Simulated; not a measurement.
## Two runs on TiPd

System: TiPd (2 atoms in the cell).
Method of run 1: DFT PBE, scalar-relativistic, plane waves, PAW, spin-polarised.

The structure was made by a generator, so it may or may not be a known phase. Text and figures count atoms from 1; the logs count them from 0 in places.

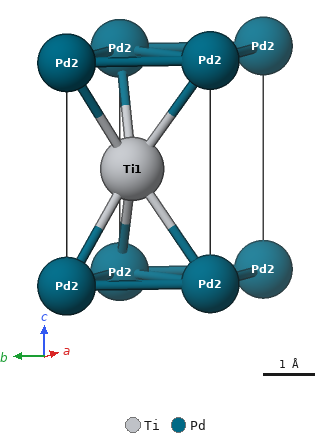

Fig. 1: The structure as given in the input (ball-and-stick view of the cell of the calculation, seen at an oblique angle; atoms are numbered from 1 in the order of the input). An atom can appear more than once, as a periodic image. Near neighbours in the periodic cell (some may lie outside the picture): Ti has 6 Pd at 2.76 Å and 6 Ti at 2.86 Å; Pd has 6 Pd at 2.86 Å and 6 Ti at 2.76 Å.

**The input, run 1**
```yaml
crystal:
  lattice:
    - [2.8646477986, 0.0, 0.0]
    - [-1.4323238993, 2.4808577665, 0.0]
    - [0.0, 0.0, 4.4310031026]
  atoms:
    - { symbol: Ti, position: [0.3333333333, 0.6666666667, 0.5], spin: 1.0 }
    - { symbol: Pd, position: [0.0, 0.0, 0.0], spin: 1.0 }
basis:
  ecutwfc: 420
kpoints:
  mp_grid: { grid: [6, 6, 4] }
hamiltonian:
  xc: pbe
scf:
  occupations: { method: gaussian, width: 0.1 }
  lower_state_search: "off"
output:
  forces: true
  stress: true
  eigenvalues: true
  populations: true
magnetization:
  spin_polarized: true
```

Launched with:
```bash
dft run input.yaml --threads 1 --pin off --max-ram 2560MiB --backend cpu --events-out ev --progress --plain --runs-dir out
```

Hardware: 1 thread of Arm Neoverse N1, 54 GiB of memory available, shared host.

**Output, shortened to warnings, some set-up lines, iterations and results (run 1)**
```
WARN: the starting moments were not kept: the SCF closed with an absolute magnetisation of 2.1e-4 μB, where they sum to 2 μB in size (2 sites). That is at most 0.1 of that sum. Measured as dr2_m measures the in/out step, that magnetisation stands 1.5e-8 eV from none, at or under the dr2_threshold of 1.0e-7 eV: it is no larger than a step whose dr2_m would equal this threshold. The system may hold …
Basis set: ecut = 420 eV, 615 PW (Γ), exchange–correlation on 40×40×60 points (8 copies of the dense FFT grid, shifted against one another)
Symmetry: 12 space group operations
k-points: 21 of 144 (time reversal used)
Initial density: superposition of atomic densities (chi_scale 0.1, normalization cell)
[...]
SCF iter   1: F=—  HF=-9480.840969 eV  |F-HF|=—  |Δ(HF+E_count)|=         —  Δρ=2.32e-1 (↑2.32e-1 ↓2.05e-1)  dr2=1.24e2  dr2_m=4.94e-1  M=0.925 μB ∫|m|=0.928 μB  β_m=0.30  …
SCF iter   2: F=—  HF=-9474.235774 eV  |F-HF|=—  |Δ(HF+E_count)|=    6.61e0  Δρ=8.32e-2 (↑8.32e-2 ↓7.98e-2)  dr2=6.37e0  dr2_m=5.24e-1  M=0.620 μB ∫|m|=0.620 μB  β_m=0.30  …
SCF iter   3: F=—  HF=-9473.337164 eV  |F-HF|=—  |Δ(HF+E_count)|=   8.99e-1  Δρ=4.45e-2 (↑4.26e-2 ↓4.45e-2)  dr2=1.37e0  dr2_m=2.37e-1  M=0.642 μB ∫|m|=0.642 μB  β_m=0.30  …
SCF iter   4: F=—  HF=-9473.191480 eV  |F-HF|=—  |Δ(HF+E_count)|=   1.46e-1  Δρ=2.18e-2 (↑2.11e-2 ↓2.18e-2)  dr2=5.93e-2  dr2_m=1.18e-1  M=0.617 μB ∫|m|=0.618 μB  β_m=0.30  …
SCF iter   5: F=—  HF=-9473.212170 eV  |F-HF|=—  |Δ(HF+E_count)|=   2.07e-2  Δρ=1.84e-2 (↑1.65e-2 ↓1.84e-2)  dr2=7.75e-2  dr2_m=7.61e-2  M=0.553 μB ∫|m|=0.554 μB  β_m=0.30  …
[... 15 lines ...]
SCF iter  21: F=—  HF=-9473.236220 eV  |F-HF|=—  |Δ(HF+E_count)|=   3.45e-7  Δρ=1.17e-5 (↑1.17e-5 ↓8.72e-6)  dr2=2.84e-7  dr2_m=2.02e-9  M=-0.002 μB ∫|m|=0.002 μB  β_m=0.62  …
SCF iter  22: F=-9473.236219 eV  HF=-9473.236219 eV  |F-HF|=2.84e-10  |Δ(HF+E_count)|=   1.21e-8  Δρ=1.40e-6 (↑9.73e-7 ↓1.40e-6)  dr2=8.89e-10  dr2_m=2.75e-10  M=-0.001 μB …
SCF iter  23: F=-9473.236220 eV  HF=-9473.236220 eV  |F-HF|=8.00e-11  |Δ(HF+E_count)|=   7.99e-9  Δρ=6.13e-7 (↑4.63e-7 ↓6.13e-7)  dr2=9.29e-11  dr2_m=7.25e-11  M=-0.001 μB …
SCF iter  24: F=-9473.236220 eV  HF=-9473.236220 eV  |F-HF|=4.18e-11  |Δ(HF+E_count)|=   2.87e-9  Δρ=2.73e-7 (↑1.65e-7 ↓2.73e-7)  dr2=5.67e-11  dr2_m=5.64e-12  M=-0.000 μB …
SCF 1 converged in 24 iterations: F = -9473.236220 eV  dr2 = 5.67e-11
SCF converged after 24 iterations
Magnetization: -0.0002 μB (14.9999 up, 15.0001 down)
Absolute magnetization: 0.0002 μB (∫|ρ↑−ρ↓|, with the PAW one-centre terms)
Spin contamination: 0.0000 ħ² per cell (⟨S²⟩ above its minimum at these occupations)
Per-site moments (μB) at R_I (Å): [(-0.00015450669536959112, 1.1404598895902818), (-1.4233224499453196e-5, 1.1404598895902818)]
Free energy (F): -9473.236220 eV
Harris-Foulkes:  -9473.236220 eV  (|F-HF|=4.18e-11)
Internal energy: -9473.220441 eV  (E = F + TS)
E sigma→0 (E₀):  -9473.228330 eV
Entropy (-TS):   -0.015778 eV (-7.889 meV/atom)
Fermi energy:    17.180671 eV
--- Per-component energies (eV) ---
  E_band       = -313.436771
  E_kinetic    = 787.468134
  E_local      = -2761.352730  (includes V_loc(G=0)·N_el)
  E_nonlocal   = 224.331389
  E_hartree    = 1135.640489
  E_xc         = -267.027212
  E_vxc        = -334.753101  (∫ρ·V_xc dr)
  E_paw        = -4797.673842  (= ΣΔE_a)
  E_vpaw       = -500.411885  (= ΣTr[D̂ρ^β])
  E_aug_tail   = 0.000321  (compensation charges beyond the density's cutoff)
  E_ewald      = -3794.606990
  E_smearing   = -0.015778  (= −TS)
  E_closure    = 0.000000  (closes the sum)
  Σ components = -9473.236220   (vs F -9473.236220, Δ=0.00e0)
--- Forces (eV/Å), atoms counted from 1 ---
  atom   1  Ti     0.00000000     0.00000000     0.00000000
  atom   2  Pd     0.00000000    -0.00000000     0.00000000
  max |Σ_I F_I| component: 5.09e-17 eV/Å
--- Stress (GPa, compression-positive) ---
        0.075212       0.000000       0.000000
        0.000000       0.075212       0.000000
        0.000000       0.000000       0.082445
  P = ⅓ Tr σ = 0.0776 GPa (0.776 kbar)
--- Löwdin populations: 2 sites ---
  site symbol       q [e]    m [muB]
     0     Ti     12.1563    -0.0002
     1     Pd     17.2909    -0.0000
  spilling = 0.018425 (of n_electrons = 30.000000)
```

The input of run 2 differs as follows (lines with − go, lines with + come):
```diff
-    - [2.8646477986, 0.0, 0.0]
-    - [-1.4323238993, 2.4808577665, 0.0]
-    - [0.0, 0.0, 4.4310031026]
+    - [2.83463808, 0.0, 0.0]
+    - [-1.41731904, 2.45486858, 0.0]
+    - [0.0, 0.0, 4.65400041]
-    - { symbol: Ti, position: [0.3333333333, 0.6666666667, 0.5], spin: 1.0 }
-    - { symbol: Pd, position: [0.0, 0.0, 0.0], spin: 1.0 }
+    - { symbol: Ti, position: [0.33333333, 0.66666667, 0.5] }
+    - { symbol: Pd, position: [0.0, 0.0, 0.0] }
-  populations: true
-magnetization:
-  spin_polarized: true
```

What does this change do to the results?

With the same functional and potentials, run 2 lies 23.5 meV per atom higher. The pressure goes from 0.08 to −4.47 GPa. The volume per atom goes from 15.75 to 16.19 Å³. The SCF takes 6 iterations against 24. The plane waves at Γ go from 615 to 627. On the same kind of shared host run 2 took about 0.19 times as long. The two runs start from different initial densities, which also moves the count.

**Output, shortened to warnings, some set-up lines, iterations and results (run 2)**
```
Basis set: ecut = 420 eV, 627 PW (Γ), exchange–correlation on 40×40×64 points (8 copies of the dense FFT grid, shifted against one another)
Symmetry: 12 space group operations
k-points: 21 of 144 (time reversal used)
Initial density: superposition of atomic densities (neutral atoms: chi_scale 0, normalization atom), corrected by the library's trained network
[...]
SCF iter   1: F=—  HF=-9473.193325 eV  |F-HF|=—  |Δ(HF+E_count)|=         —  Δρ=8.59e-3  dr2=2.60e-2  ethr=1.77e-3  ⟨swp⟩=4.4  Hψ=1602  notcnv=0
SCF iter   2: F=—  HF=-9473.190907 eV  |F-HF|=—  |Δ(HF+E_count)|=   2.42e-3  Δρ=5.12e-3  dr2=1.04e-2  ethr=8.68e-5  ⟨swp⟩=1.9  Hψ=604  notcnv=0
SCF iter   3: F=—  HF=-9473.189270 eV  |F-HF|=—  |Δ(HF+E_count)|=   1.64e-3  Δρ=6.87e-4  dr2=1.46e-4  ethr=3.46e-5  ⟨swp⟩=2.0  Hψ=444  notcnv=0
SCF iter   4: F=—  HF=-9473.189252 eV  |F-HF|=—  |Δ(HF+E_count)|=   1.76e-5  Δρ=2.48e-4  dr2=1.64e-5  ethr=4.87e-7  ⟨swp⟩=2.1  Hψ=672  notcnv=0
SCF iter   5: F=—  HF=-9473.189248 eV  |F-HF|=—  |Δ(HF+E_count)|=   4.04e-6  Δρ=4.74e-5  dr2=4.96e-7  ethr=5.47e-8  ⟨swp⟩=2.2  Hψ=592  notcnv=0
SCF iter   6: F=-9473.189248 eV  HF=-9473.189248 eV  |F-HF|=1.06e-8  |Δ(HF+E_count)|=   7.11e-8  Δρ=1.25e-5  dr2=3.92e-8  ethr=3.33e-10  ⟨swp⟩=5.0  Hψ=1618  notcnv=0
SCF 1 converged in 6 iterations: F = -9473.189248 eV  dr2 = 3.92e-8
SCF converged after 6 iterations
Free energy (F): -9473.189248 eV
Harris-Foulkes:  -9473.189248 eV  (|F-HF|=1.06e-8)
Internal energy: -9473.173096 eV  (E = F + TS)
E sigma→0 (E₀):  -9473.181172 eV
Entropy (-TS):   -0.016152 eV (-8.076 meV/atom)
Fermi energy:    16.549939 eV
--- Per-component energies (eV) ---
  E_band       = -328.878013
  E_kinetic    = 785.939655
  E_local      = -2825.135120  (includes V_loc(G=0)·N_el)
  E_nonlocal   = 224.515221
  E_hartree    = 1159.979019
  E_xc         = -266.418168
  E_vxc        = -333.924505  (∫ρ·V_xc dr)
  E_paw        = -4797.578916  (= ΣΔE_a)
  E_vpaw       = -500.237928  (= ΣTr[D̂ρ^β])
  E_aug_tail   = 0.000292  (compensation charges beyond the density's cutoff)
  E_ewald      = -3754.475078
  E_smearing   = -0.016152  (= −TS)
  E_closure    = 0.000000  (closes the sum)
  Σ components = -9473.189248   (vs F -9473.189248, Δ=0.00e0)
--- Forces (eV/Å), atoms counted from 1 ---
  atom   1  Ti     0.00000000     0.00000000     0.00000000
  atom   2  Pd     0.00000000    -0.00000000     0.00000000
  max |Σ_I F_I| component: 5.29e-17 eV/Å
--- Stress (GPa, compression-positive) ---
       -1.898550      -0.000000       0.000000
        0.000000      -1.898550       0.000000
        0.000000       0.000000      -9.614007
  P = ⅓ Tr σ = -4.4704 GPa (-44.704 kbar)
```

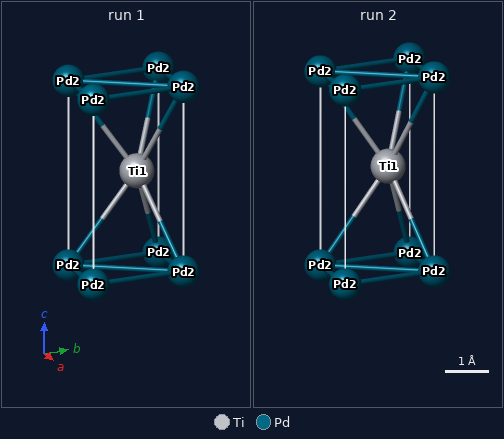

Fig. 2: The two input geometries at one scale (ball-and-stick view of the cell of the calculation, seen slightly off an axis). The atoms keep their places relative to the cell (all moves are under 0.005 Å). Cell: a = b 2.865 → 2.835 Å (−1.0 %), c 4.431 → 4.654 Å (+5.0 %). Volume +2.8 %. Among the contacts that change: Ti1–Pd2 2.765 → 2.845 Å, Ti1–Ti1 2.865 → 2.835 Å, Pd2–Pd2 2.865 → 2.835 Å.

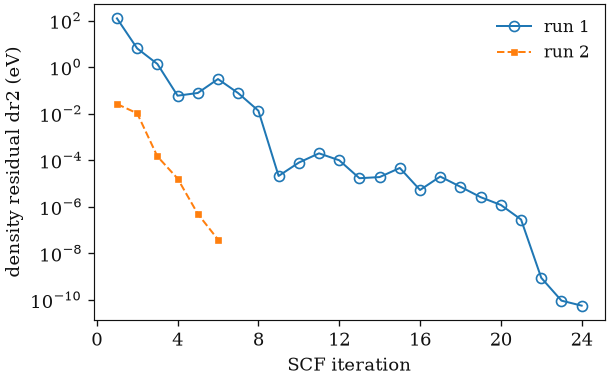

Fig. 3: Convergence of the two runs: density residual dr2 against the SCF iteration. Run 1 takes 24 iterations in all, and run 2 takes 6.

**The two runs side by side**

| quantity | run 1 | run 2 |
| --- | --- | --- |
| outcome | converged | converged |
| free energy per atom (eV) | −4736.6181 | −4736.5946 |
| energy per atom, smearing taken to zero (eV) | −4736.6142 | −4736.5906 |
| gap on the mesh (eV) | 0.00 | 0.00 |
| net moment of the cell (μB) | 0.00 | – |
| absolute moment of the cell (μB) | 0.00 | – |
| pressure (GPa) | 0.08 | −4.47 |
| volume per atom (Å³) | 15.75 | 16.19 |
| largest force (eV/Å) | 0.000 | 0.000 |
| SCF iterations | 24 | 6 |
| irreducible k-points | 21 | 21 |
| plane waves at Γ | 615 | 627 |
| wall time (shared host) | 13 s | 2.5 s |

For run 1: Warnings: some starting moments were not kept.
